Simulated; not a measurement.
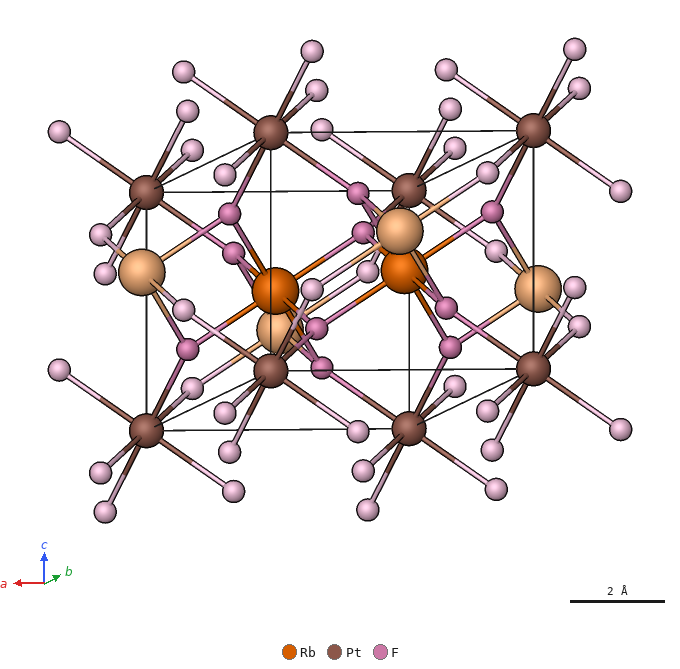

Fig. 1: The input geometry (ball-and-stick view of the cell of the calculation, seen at an oblique angle; neighbours outside the cell are drawn fainter). An atom can appear more than once, as a periodic image. Near neighbours in the periodic cell (some may lie outside the picture): Rb has 6 F at 2.27 Å; Pt has 6 F at 2.31 Å; F has 1 Pt at 2.31 Å and 2 Rb at 2.27 Å.

Geometry relaxation, with input and output: Rb2PtF6 (part 1 of 3)

- system: Rb2PtF6 (P-31m, 9 atoms in the cell)
- method: DFT, PBEsol, plane waves, PAW, no spin polarisation

The structure was built on a prototype by a generator; it need not be a known phase.

Output:
```
Engine: dft, aarch64-unknown-linux-gnu
Pseudopotentials: kind: paw
Pseudopotential: Rb, paw, valence charge 9, recommended cutoff 420 eV (normal), Rb.paw
Pseudopotential: Pt, paw, valence charge 18, recommended cutoff 420 eV (normal), Pt.paw
Pseudopotential: F, paw, valence charge 7, recommended cutoff 420 eV (normal), F.paw
Functional definition: PBEsol
  exchange = pbesol_x
  correlation = pbesol_c
Crystal: 9 atoms, lattice volume = 144.893 Å³
Basis set: ecut = 420 eV, 2801 PW (Γ), exchange–correlation on 80×80×72 points (8 copies of the dense FFT grid, shifted against one another)
Bands: 48, of which v1, the nominal top of the filled ones, is band 39 counted from 1 (38 counted from 0)
Symmetry: 12 space group operations
Space group: P-31m (ITA 162), of the structure as read, at distance tolerance 5.3e-5 Å
k-points: 24 of 144
Non-local potential: Rb, projectors of the file, l = 0: 3, l = 1: 2, l = 2: 2
Non-local potential: Pt, projectors of the file, l = 0: 3, l = 1: 2, l = 2: 2, l = 3: 1
Non-local potential: F, projectors of the file, l = 0: 2, l = 1: 2, l = 2: 1
PAW form: soft (Blöchl's): semilocal exchange-correlation on the pseudo side does not see the compensation charge
PAW frozen core: Rb, regenerated for the run's functional, and the local potential with it (the file was generated under x = pbe(κ = 0.804, μ = 0.2195149727645171), c = pbe(β = 0.06672455060314922))
PAW frozen core: Pt, regenerated for the run's functional, and the local potential with it (the file was generated under x = pbe(κ = 0.804, μ = 0.2195149727645171), c = pbe(β = 0.06672455060314922))
PAW frozen core: F, regenerated for the run's functional, and the local potential with it (the file was generated under x = pbe(κ = 0.804, μ = 0.2195149727645171), c = pbe(β = 0.06672455060314922))
PAW one-centre angular grid: Rb, 110 points (default); XC on 64 Gauss nodes
PAW one-centre angular grid: Pt, 590 points (default); XC on 64 Gauss nodes
PAW one-centre angular grid: F, 110 points (default); XC on 64 Gauss nodes
Initial density: superposition of atomic densities (neutral atoms: chi_scale 0, normalization atom), corrected by the library's trained network
Initial wavefunctions: pseudopotential atomic-orbital guess
Functional: x = pbesol(κ = 0.804, μ = 0.12345679012345678), c = pbesol(β = 0.046)
SCF iter   1: F=—  HF=-23613.742337 eV  |F-HF|=—  |Δ(HF+E_count)|=         —  Δρ=1.21e-2  dr2=1.08e-1  ethr=1.77e-3  ⟨swp⟩=6.8  Hψ=4702  notcnv=0  defer=4
preconditioner: auto → Resta (q_TF=auto, 2.461 Å⁻¹)  ε∞=4.1  [insulator: Δε(μ)=0.590 eV  Ē_g=14.617 eV  σ=0.030 eV  W_gap=1.00  n_scr=28 (ndim 8)  ℏωp=25.8 eV  f_vac=0.179  D(μ)=0.00/eV (n_scr^D=0)  ε∞_Penn≈4.1]
SCF iter   2: F=—  HF=-23613.710547 eV  |F-HF|=—  |Δ(HF+E_count)|=   3.18e-2  Δρ=3.53e-3  dr2=1.65e-2  ethr=1.38e-4  ⟨swp⟩=2.1  Hψ=2195  notcnv=0  defer=53
SCF iter   3: F=—  HF=-23613.709653 eV  |F-HF|=—  |Δ(HF+E_count)|=   8.94e-4  Δρ=3.47e-3  dr2=1.39e-2  ethr=2.12e-5  ⟨swp⟩=2.0  Hψ=1408  notcnv=0  defer=53
SCF iter   4: F=—  HF=-23613.708130 eV  |F-HF|=—  |Δ(HF+E_count)|=   1.52e-3  Δρ=1.14e-3  dr2=1.17e-3  ethr=1.78e-5  ⟨swp⟩=2.0  Hψ=1151  notcnv=0  defer=53
SCF iter   5: F=—  HF=-23613.708106 eV  |F-HF|=—  |Δ(HF+E_count)|=   2.38e-5  Δρ=1.85e-4  dr2=6.76e-5  ethr=1.50e-6  ⟨swp⟩=2.6  Hψ=1862  notcnv=0  defer=53
SCF iter   6: F=—  HF=-23613.708143 eV  |F-HF|=—  |Δ(HF+E_count)|=   3.71e-5  Δρ=4.13e-5  dr2=2.97e-6  ethr=8.67e-8  ⟨swp⟩=2.0  Hψ=1661  notcnv=0  defer=53
SCF iter   7: F=—  HF=-23613.708147 eV  |F-HF|=—  |Δ(HF+E_count)|=   4.03e-6  Δρ=1.28e-5  dr2=2.84e-7  ethr=3.81e-9  ⟨swp⟩=2.0  Hψ=1720  notcnv=0  defer=53
SCF iter   8: F=-23613.708148 eV  HF=-23613.708148 eV  |F-HF|=3.30e-8  |Δ(HF+E_count)|=   7.37e-7  Δρ=4.22e-6  dr2=2.97e-8  ethr=1.28e-10  ⟨swp⟩=4.7  Hψ=3997  notcnv=0
SCF 1 converged in 8 iterations: F = -23613.708148 eV  dr2 = 2.97e-8
  greatest PAW one-centre occupation: 1.000 electrons in one spin orbital (limit 2), on the Pt atom at site 2 (counted from 0), in its partial waves of l = 0
relax step   1: F+E_penalty+E_count = -23613.70814777 eV  Δ(F+E_penalty+E_count) = +0.000e0 eV  max|allowed force component| = 3.902e0 eV/Å  Δτ_max = 0.0000 Å  P = +7.283 GPa  Ω = 144.893 Å³  (8 SCF iters, dr2 threshold 1.00e-7 eV, accepted)
Crystal: 9 atoms, lattice volume = 147.425 Å³
Basis set: ecut = 420 eV, 2873 PW (Γ), exchange–correlation on 80×80×72 points (8 copies of the dense FFT grid, shifted against one another)
Initial density: handed on by an earlier stage of this run
Initial wavefunctions: those handed on with the density
iter 1 solved again at ethr=2.29e-3 eV; its pass at ethr=3.10e-3 eV (dr2=1.79e0 eV) is discarded
SCF iter   1: F=—  HF=-23619.498271 eV  |F-HF|=—  |Δ(HF+E_count)|=         —  Δρ=6.42e-2  dr2=1.79e0  ethr=2.29e-3  ⟨swp⟩=1.1  Hψ=5286  notcnv=0
preconditioner: auto → Resta (q_TF=auto, 2.454 Å⁻¹)  ε∞=3.8  [insulator: Δε(μ)=1.805 eV  Ē_g=15.387 eV  σ=0.030 eV  W_gap=1.00  n_scr=28 (ndim 8)  ℏωp=25.6 eV  f_vac=0.181  D(μ)=0.00/eV (n_scr^D=0)  ε∞_Penn≈3.8]
SCF iter   2: F=—  HF=-23619.347541 eV  |F-HF|=—  |Δ(HF+E_count)|=   1.51e-1  Δρ=3.65e-2  dr2=4.79e-1  ethr=2.29e-3  ⟨swp⟩=2.1  Hψ=1742  notcnv=0
SCF iter   3: F=—  HF=-23619.297137 eV  |F-HF|=—  |Δ(HF+E_count)|=   5.04e-2  Δρ=1.88e-2  dr2=1.02e-1  ethr=6.14e-4  ⟨swp⟩=2.1  Hψ=1760  notcnv=0  defer=53
SCF iter   4: F=—  HF=-23619.293417 eV  |F-HF|=—  |Δ(HF+E_count)|=   3.72e-3  Δρ=8.10e-3  dr2=1.90e-2  ethr=1.31e-4  ⟨swp⟩=2.0  Hψ=1252  notcnv=0  defer=55
SCF iter   5: F=—  HF=-23619.292727 eV  |F-HF|=—  |Δ(HF+E_count)|=   6.90e-4  Δρ=1.64e-3  dr2=6.82e-4  ethr=2.43e-5  ⟨swp⟩=2.8  Hψ=1668  notcnv=0  defer=55
SCF iter   6: F=—  HF=-23619.292712 eV  |F-HF|=—  |Δ(HF+E_count)|=   1.51e-5  Δρ=2.20e-4  dr2=2.00e-5  ethr=8.74e-7  ⟨swp⟩=2.8  Hψ=1730  notcnv=0  defer=55
SCF iter   7: F=-23619.292716 eV  HF=-23619.292716 eV  |F-HF|=1.23e-7  |Δ(HF+E_count)|=   4.10e-6  Δρ=1.50e-5  dr2=3.27e-7  ethr=1.15e-9  ⟨swp⟩=3.8  Hψ=4849  notcnv=0
SCF 2 converged in 7 iterations: F = -23619.292716 eV  dr2 = 3.27e-7
[... from here on the iterations of each SCF are left out, up to the last one ...]
relax step   2: F+E_penalty+E_count = -23619.29271613 eV  Δ(F+E_penalty+E_count) = -5.585e0 eV  max|allowed force component| = 2.886e0 eV/Å  Δτ_max = 0.1978 Å  P = +0.196 GPa  Ω = 147.425 Å³  energy of the carried Pulay correction = -8.303e-3 eV  (7 SCF iters, dr2 threshold 9.00e-7 eV, accepted)
Crystal: 9 atoms, lattice volume = 143.379 Å³
preconditioner: auto → Resta (q_TF=auto, 2.465 Å⁻¹)  ε∞=3.5  [insulator: Δε(μ)=3.132 eV  Ē_g=16.357 eV  σ=0.030 eV  W_gap=1.00  n_scr=28 (ndim 8)  ℏωp=25.9 eV  f_vac=0.179  D(μ)=0.00/eV (n_scr^D=0)  ε∞_Penn≈3.5]
SCF 3 converged in 7 iterations: F = -23621.745326 eV  dr2 = 2.08e-7
relax step   3: F+E_penalty+E_count = -23621.74532611 eV  Δ(F+E_penalty+E_count) = -2.453e0 eV  max|allowed force component| = 1.501e-1 eV/Å  Δτ_max = 0.1949 Å  P = +10.207 GPa  Ω = 143.379 Å³  energy of the carried Pulay correction = +5.034e-3 eV  (7 SCF iters, dr2 threshold 9.00e-7 eV, accepted)
Crystal: 9 atoms, lattice volume = 157.145 Å³
Basis set: ecut = 420 eV, 3053 PW (Γ), exchange–correlation on 80×80×72 points (8 copies of the dense FFT grid, shifted against one another)
preconditioner: auto → Resta (q_TF=auto, 2.428 Å⁻¹)  ε∞=3.4  [insulator: Δε(μ)=2.710 eV  Ē_g=15.877 eV  σ=0.030 eV  W_gap=1.00  n_scr=28 (ndim 8)  ℏωp=24.8 eV  f_vac=0.220  D(μ)=0.00/eV (n_scr^D=0)  ε∞_Penn≈3.4]
SCF 4 converged in 8 iterations: F = -23622.260947 eV  dr2 = 7.24e-8
relax step   4: F+E_penalty+E_count = -23622.26094701 eV  Δ(F+E_penalty+E_count) = -5.156e-1 eV  max|allowed force component| = 3.015e-1 eV/Å  Δτ_max = 0.0699 Å  P = +2.019 GPa  Ω = 157.145 Å³  energy of the carried Pulay correction = -3.889e-2 eV  (8 SCF iters, dr2 threshold 9.00e-7 eV, accepted)
Crystal: 9 atoms, lattice volume = 163.830 Å³
Basis set: ecut = 420 eV, 3215 PW (Γ), exchange–correlation on 80×80×72 points (8 copies of the dense FFT grid, shifted against one another)
preconditioner: auto → Resta (q_TF=auto, 2.411 Å⁻¹)  ε∞=3.4  [insulator: Δε(μ)=2.828 eV  Ē_g=15.778 eV  σ=0.030 eV  W_gap=1.00  n_scr=44 (ndim 8)  ℏωp=24.3 eV  f_vac=0.229  D(μ)=0.00/eV (n_scr^D=0)  ε∞_Penn≈3.4]
SCF 5 converged in 7 iterations: F = -23622.318531 eV  dr2 = 1.96e-7
relax step   5: F+E_penalty+E_count = -23622.31853067 eV  Δ(F+E_penalty+E_count) = -5.758e-2 eV  max|allowed force component| = 2.213e-1 eV/Å  Δτ_max = 0.0476 Å  P = +0.715 GPa  Ω = 163.830 Å³  energy of the carried Pulay correction = -5.881e-2 eV  (7 SCF iters, dr2 threshold 9.00e-7 eV, accepted)
Crystal: 9 atoms, lattice volume = 164.401 Å³
Basis set: ecut = 420 eV, 3191 PW (Γ), exchange–correlation on 80×80×72 points (8 copies of the dense FFT grid, shifted against one another)
preconditioner: auto → Resta (q_TF=auto, 2.409 Å⁻¹)  ε∞=3.4  [insulator: Δε(μ)=2.774 eV  Ē_g=15.669 eV  σ=0.030 eV  W_gap=1.00  n_scr=44 (ndim 8)  ℏωp=24.2 eV  f_vac=0.228  D(μ)=0.00/eV (n_scr^D=0)  ε∞_Penn≈3.4]
SCF 6 converged in 6 iterations: F = -23622.337686 eV  dr2 = 5.36e-7
relax step   6: F+E_penalty+E_count = -23622.33768618 eV  Δ(F+E_penalty+E_count) = -1.916e-2 eV  max|allowed force component| = 6.070e-2 eV/Å  Δτ_max = 0.0386 Å  P = -0.166 GPa  Ω = 164.401 Å³  energy of the carried Pulay correction = -6.047e-2 eV  (6 SCF iters, dr2 threshold 9.00e-7 eV, accepted)
Crystal: 9 atoms, lattice volume = 164.352 Å³
preconditioner: auto → Resta (q_TF=auto, 2.410 Å⁻¹)  ε∞=3.4  [insulator: Δε(μ)=2.785 eV  Ē_g=15.681 eV  σ=0.030 eV  W_gap=1.00  n_scr=44 (ndim 8)  ℏωp=24.2 eV  f_vac=0.228  D(μ)=0.00/eV (n_scr^D=0)  ε∞_Penn≈3.4]
SCF 7 converged in 6 iterations: F = -23622.339450 eV  dr2 = 3.39e-8
relax step   7: F+E_penalty+E_count = -23622.33945044 eV  Δ(F+E_penalty+E_count) = -1.764e-3 eV  max|allowed force component| = 7.039e-3 eV/Å  Δτ_max = 0.0106 Å  P = -0.024 GPa  Ω = 164.352 Å³  energy of the carried Pulay correction = -6.033e-2 eV  (6 SCF iters, dr2 threshold 2.30e-7 eV, accepted)
Crystal: 9 atoms, lattice volume = 164.299 Å³
preconditioner: auto → Resta (q_TF=auto, 2.410 Å⁻¹)  ε∞=3.4  [insulator: Δε(μ)=2.782 eV  Ē_g=15.681 eV  σ=0.030 eV  W_gap=1.00  n_scr=44 (ndim 8)  ℏωp=24.2 eV  f_vac=0.228  D(μ)=0.00/eV (n_scr^D=0)  ε∞_Penn≈3.4]
SCF 8 converged in 6 iterations: F = -23622.339664 eV  dr2 = 1.56e-9
relax step   8: F+E_penalty+E_count = -23622.33966418 eV  Δ(F+E_penalty+E_count) = -2.137e-4 eV  max|allowed force component| = 5.953e-4 eV/Å  Δτ_max = 0.0024 Å  P = -0.009 GPa  Ω = 164.299 Å³  energy of the carried Pulay correction = -6.018e-2 eV  (6 SCF iters, dr2 threshold 7.80e-9 eV, accepted)
Basis set: ecut = 420 eV, 3191 PW (Γ), exchange–correlation on 90×90×72 points (8 copies of the dense FFT grid, shifted against one another)
Initial wavefunctions: pseudopotential atomic-orbital guess (no wavefunctions were taken with the density)
preconditioner: auto → Resta (q_TF=auto, 2.410 Å⁻¹)  ε∞=3.4  [insulator: Δε(μ)=2.781 eV  Ē_g=15.684 eV  σ=0.030 eV  W_gap=1.00  n_scr=44 (ndim 8)  ℏωp=24.2 eV  f_vac=0.228  D(μ)=0.00/eV (n_scr^D=0)  ε∞_Penn≈3.4]
SCF 9 converged in 8 iterations: F = -23622.525732 eV  dr2 = 6.34e-12
relax step   9: F+E_penalty+E_count = -23622.52573176 eV  Δ(F+E_penalty+E_count) = -1.861e-1 eV  max|allowed force component| = 5.502e-3 eV/Å  Δτ_max = 0.0000 Å  P = +1.789 GPa  Ω = 164.299 Å³  stress off target by 2.32e0 GPa  SCF on the basis re-selected at this cell (its energy is not comparable with the rows above)  (8 SCF iters)
basis re-selected at this cell: Δ(F+E_penalty+E_count) = -1.861e-1 eV, ΔP = +1.798 GPa vs the last step (what re-selecting the basis moved, of the pressure what is left beyond the Pulay correction that the steps carried, after the strain that the cell walked since its last selection, with what the two solves' SCF thresholds leave and, on support functions, any second-order correction that the steps lacked; it is no measure of the basis error at this ecutwfc). The dense FFT grid was sized anew with the basis: this SCF ran on 45×45×36 points, the steps before it on 40×40×36, so part of this shift can come from that change (see relax.cell in the input reference). This SCF's stress stands 2.32e0 GPa from its target on what of the cell is left free (relax.cell.stress_tol is 5.00e-2 GPa) and its largest allowed force component is 5.50e-3 eV/Å (relax.f_tol is 1.00e-2 eV/Å): not within both, so this SCF does not close the relaxation
Crystal: 9 atoms, lattice volume = 168.315 Å³
Basis set: ecut = 420 eV, 3311 PW (Γ), exchange–correlation on 90×90×72 points (8 copies of the dense FFT grid, shifted against one another)
preconditioner: auto → Resta (q_TF=auto, 2.400 Å⁻¹)  ε∞=3.4  [insulator: Δε(μ)=2.754 eV  Ē_g=15.599 eV  σ=0.030 eV  W_gap=1.00  n_scr=44 (ndim 8)  ℏωp=23.9 eV  f_vac=0.235  D(μ)=0.00/eV (n_scr^D=0)  ε∞_Penn≈3.4]
SCF 10 converged in 7 iterations: F = -23622.573552 eV  dr2 = 7.85e-8
relax step  10: F+E_penalty+E_count = -23622.57355237 eV  Δ(F+E_penalty+E_count) = -4.782e-2 eV  max|allowed force component| = 5.068e-3 eV/Å  Δτ_max = 0.0228 Å  P = +0.757 GPa  Ω = 168.315 Å³  energy of the carried Pulay correction = -1.386e-2 eV  (7 SCF iters, dr2 threshold 9.00e-7 eV, accepted)
Crystal: 9 atoms, lattice volume = 171.373 Å³
Basis set: ecut = 420 eV, 3377 PW (Γ), exchange–correlation on 90×90×72 points (8 copies of the dense FFT grid, shifted against one another)
preconditioner: auto → Resta (q_TF=auto, 2.393 Å⁻¹)  ε∞=3.3  [insulator: Δε(μ)=2.739 eV  Ē_g=15.513 eV  σ=0.030 eV  W_gap=1.00  n_scr=44 (ndim 8)  ℏωp=23.7 eV  f_vac=0.240  D(μ)=0.00/eV (n_scr^D=0)  ε∞_Penn≈3.3]
SCF 11 converged in 6 iterations: F = -23622.574737 eV  dr2 = 5.54e-7
relax step  11: F+E_penalty+E_count = -23622.57473748 eV  Δ(F+E_penalty+E_count) = -1.185e-3 eV  max|allowed force component| = 9.644e-3 eV/Å  Δτ_max = 0.0176 Å  P = +0.043 GPa  Ω = 171.373 Å³  energy of the carried Pulay correction = -2.646e-2 eV  (6 SCF iters, dr2 threshold 9.00e-7 eV, accepted)
Crystal: 9 atoms, lattice volume = 171.464 Å³
preconditioner: auto → Resta (q_TF=auto, 2.393 Å⁻¹)  ε∞=3.3  [insulator: Δε(μ)=2.734 eV  Ē_g=15.492 eV  σ=0.030 eV  W_gap=1.00  n_scr=44 (ndim 8)  ℏωp=23.7 eV  f_vac=0.239  D(μ)=0.00/eV (n_scr^D=0)  ε∞_Penn≈3.3]
SCF 12 converged in 6 iterations: F = -23622.574518 eV  dr2 = 2.73e-9
relax step  12: F+E_penalty+E_count = -23622.57451802 eV  Δ(F+E_penalty+E_count) = +2.195e-4 eV  max|allowed force component| = 3.637e-3 eV/Å  Δτ_max = 0.0030 Å  P = +0.005 GPa  Ω = 171.464 Å³  energy of the carried Pulay correction = -2.686e-2 eV  (6 SCF iters, dr2 threshold 2.51e-8 eV, accepted)
preconditioner: auto → Resta (q_TF=auto, 2.393 Å⁻¹)  ε∞=3.3  [insulator: Δε(μ)=2.734 eV  Ē_g=15.493 eV  σ=0.030 eV  W_gap=1.00  n_scr=44 (ndim 8)  ℏωp=23.7 eV  f_vac=0.239  D(μ)=0.00/eV (n_scr^D=0)  ε∞_Penn≈3.3]
SCF 13 converged in 7 iterations: F = -23622.615964 eV  dr2 = 2.04e-11
```

The PBEsol relaxation behind this (9 atoms in its input) needed 36 s (wall time) on 4 threads of Arm Neoverse V2, with a peak memory of 0.6 GiB. Launch command: `dft run input.yaml --threads 4 --pin off --max-ram 4608MiB --backend cpu --events-out ev --progress --plain --runs-dir out`. The host was shared with other jobs. The program was a development build.
